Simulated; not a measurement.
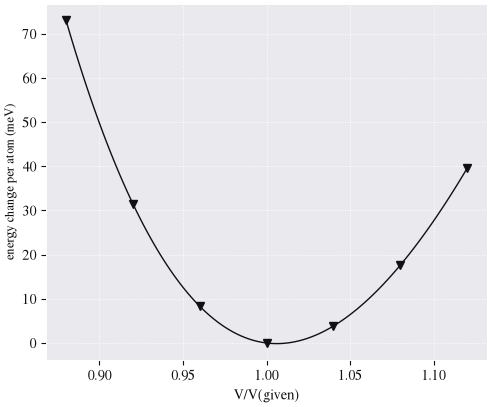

The figure shows the energy change per atom against V/V(given) for Si, space group Fm-3m (No. 225).

Starting cell:
```cif
data_structure
_symmetry_space_group_name_H-M 'P 1'
_symmetry_Int_Tables_number 1
_cell_length_a 2.6877
_cell_length_b 2.6877
_cell_length_c 2.6877
_cell_angle_alpha 60.000
_cell_angle_beta 60.000
_cell_angle_gamma 60.000
_cell_volume 13.73
loop_
_atom_site_label
_atom_site_type_symbol
_atom_site_fract_x
_atom_site_fract_y
_atom_site_fract_z
_atom_site_occupancy
Si1 Si 0.00000 0.00000 0.00000 1
```

Calculation: plane-wave DFT, scalar-relativistic PAW made under PBE with cores redone for the functional, no dispersion; the given relaxed cell is scaled uniformly, energy at zero smearing counts from the unscaled cell, pressure at the given Fermi-Dirac smearing is positive in compression. Level: r2SCAN, no spin polarisation.

- wave cutoff: 500 eV
- smearing width: 0.1 eV
- k mesh: 16×16×16

V(given) is 13.73 Å³/atom.

This calculation gives: equilibrium volume 13.81 Å³/atom and bulk modulus 86.2 GPa.

Now the level changes from r2SCAN to PBE, each curve being scaled from that level's own relaxed cell. The second calculation uses wave cutoff 420 eV. How do these quantities change?

The equilibrium volume rises from 13.81 to 14.46 Å³/atom (+4.7 %) and the bulk modulus hardly changes (86.2 and 85.5 GPa).

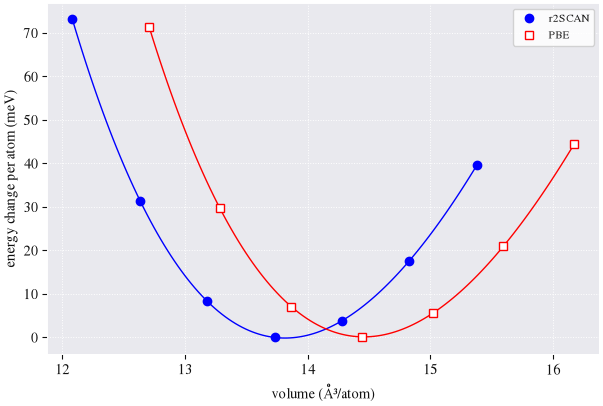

The two results together.

V0 and the bulk modulus come from third-order Birch–Murnaghan fits.

Wall times: PBE equation of state (7 runs), 1.1 to 2.2 s each; r2SCAN equation of state (7 runs), 2.5 to 3.9 s each. They ran on one thread of Intel Xeon Platinum 8259CL (Skylake/Cascade Lake). Launch command: `dft run input.yaml --threads 1 --pin off --max-ram 3584MiB --backend cpu --events-out ev --progress --plain --runs-dir out`. Each time covers all that its run computed. The hosts were shared, and the program was a development build.
